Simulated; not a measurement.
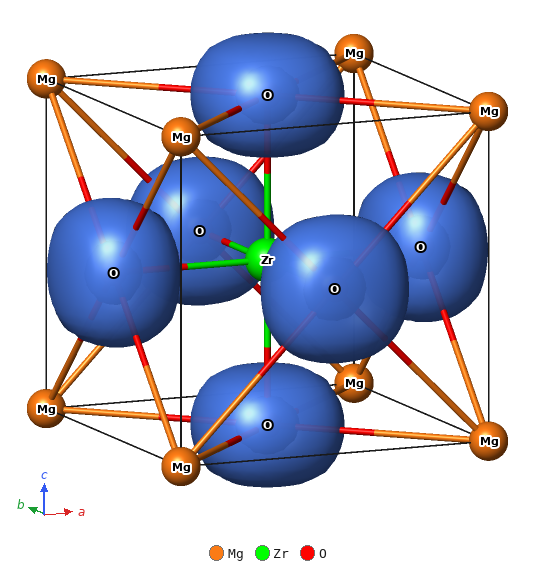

Figure. MgZrO$_{3}$. Isosurface of the ELF at 0.7 (blue), seen slightly off an axis. Core shells and regions of very low density are left out. Sticks mark near contacts.

Space group Pm-3m; started from the cubic perovskite prototype, which need not be the ambient phase.

These are results of DFT, HSE06, plane waves, PAW, not measurements.

> Identify the bonds, lone pairs and shells in this picture.

The surface consists of three regions wrapped around O (the valence shell of each), counted in one cell of 5 atoms. Regions shared between cells count once. Along the contacts the grid gives the following. Zr–O (2.04 Å): the ELF peaks at about 0.85 in the valence shell of O, 0.6 Å from its nucleus, and drops to about 0.20 between the two atoms; no localised pair shows between them. Mg–O (2.89 Å): the ELF is about 0.25 at the midpoint; no localised pair shows between them.

The HSE06 single point behind this (5 atoms in its input) took 86 s of wall time on 4 threads of Intel Xeon at 2.5 GHz (Skylake/Cascade Lake), with a peak memory of 1.1 GiB. The host was shared, so the time is rough. The program was a development build.
